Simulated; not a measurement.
System: Hf.

How it was computed, with an electronic-structure code: a formula put on the sites of a structure type, uncorrected energy per atom over the elements' standard states (H N O F Cl as gases), plane-wave PAW DFT, cell and atoms relaxed at 0 K and 0 GPa, spin start parallel or as listed, metals to 4 meV/atom. Level: PBE, no spin polarisation.

- wave cutoff: 420 eV

The names give the starting types; a cell can relax into another structure.

Describe the result: the energy above the element's standard state of each starting structure type. The cases: O type; F type; indium (bct); alpha-mercury type; simple cubic.

The same space group, volume and energy are reached by indium (bct) and alpha-mercury type (No. 225). The lowest is F type, at 0.042 eV/atom; the next, indium (bct), is 0.029 eV/atom higher. In rising order: F type (0.042), indium (bct) (0.071), alpha-mercury type (0.071), O type (0.152), simple cubic (1.081), in eV/atom. The volume per atom, in Å³, is 23.34 for O type, 22.62 for F type, 22.55 for indium (bct), 22.55 for alpha-mercury type and 24.74 for simple cubic. The final space group number is 194 for O type, 166 for F type, 225 for indium (bct), 225 for alpha-mercury type and 221 for simple cubic.

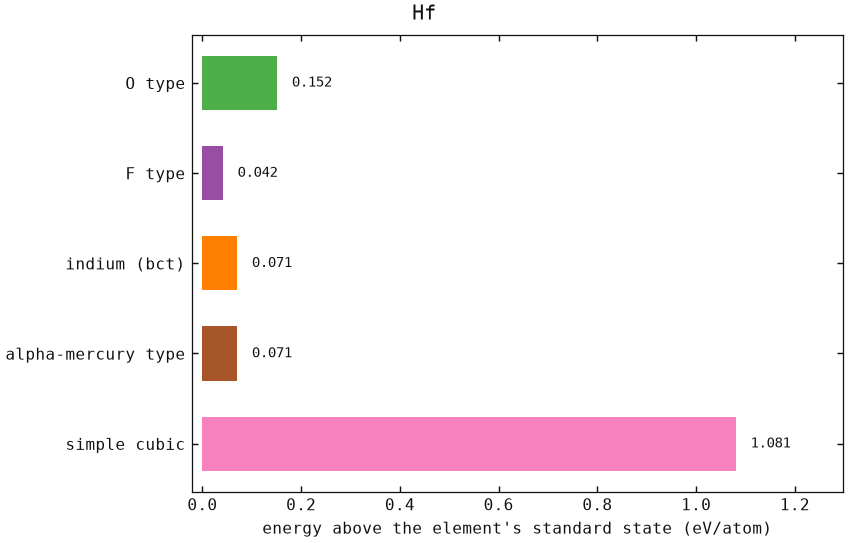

Cost: 5 timed runs behind this (PBE cell relaxation) took 16 s to 3 min of wall time each (median 2.3 min), on 1 to 4 threads (processor not recorded). The program was a development build.
